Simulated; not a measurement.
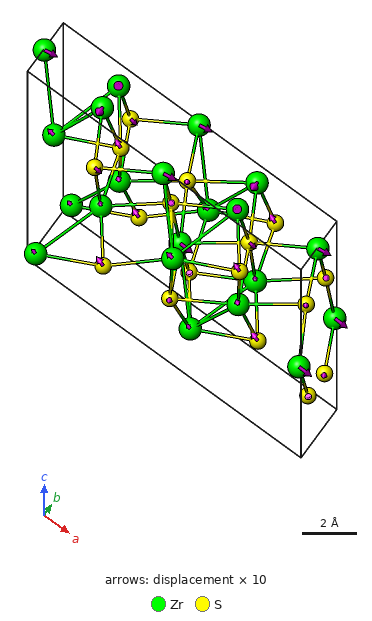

A relaxation of solid Zr₈S₇ (a generated structure, set up in P1) (coarse preliminary run). The starting structure is drawn; purple arrows show the displacements (the part carried along by the change of the cell is left out), magnified 10 times.

A ball-and-stick model of the larger cell on standard axes (2 times the calculation's cell), seen slightly off an axis.

Case: 1 of 8 S atoms taken out at random, relaxed further on a centred mesh.

Theory: DFT PBE, scalar-relativistic, plane waves, PAW. (plane-wave cutoff 420 eV; k-point mesh 4 × 4 × 4; occupations gaussian; smearing width 0.1 eV; no spin polarisation; cell and atoms relaxed; force threshold 0.04 eV/Å; at most 25 steps)

Q: What happened in the run?

A: The largest moves relative to the cell, 0.063 Å, are those of Zr atoms. By element the largest moves are Zr 0.063 Å, S 0.047 Å. The drawn cell changes as follows: a 12.652 → 12.730 Å (+0.6 %), b 7.304 → 7.281 Å (−0.3 %), c 7.276 → 7.299 Å (+0.3 %), β 124.6° → 124.8°; the volume changes by +0.3 %. Near-neighbour distances that change, for instance: Zr–Zr 3.318 → 3.418 Å, Zr–Zr 3.317 → 3.267 Å, Zr–Zr 3.295 → 3.249 Å, S–Zr 2.680 → 2.645 Å. Among the angles between lasting bonds that change: Zr–S–Zr 97.7° → 94.3°, Zr–S–Zr 79.5° → 82.3°, S–Zr–S 82.1° → 84.8°. The space group stays P1 (No. 1). The energy falls by 2.2 meV per atom in 3 accepted moves (5 points after the start). The largest force component goes from 0.16 to 0.027 eV/Å. Pressure: 0.30 GPa at the start and 0.02 GPa at the end. The line search rejected the trial step at point 3 of the run, counted from 0. The SCF was repeated once at an unchanged geometry on a basis and grid sized afresh for the cell, which shifted the energy by less than 0.05 meV per atom at most.

Cost: the PBE cell relaxation behind this (15 atoms in its input) needed 38 s (wall time) on 4 threads of AMD EPYC 9R45 (Zen 5), with a peak memory of 1.3 GiB. The command was `dft run input.yaml --threads 4 --pin off --max-ram 9216MiB --backend cpu --events-out ev --progress --plain --runs-dir out`. The host was shared, so the time is rough. The program was a development build.
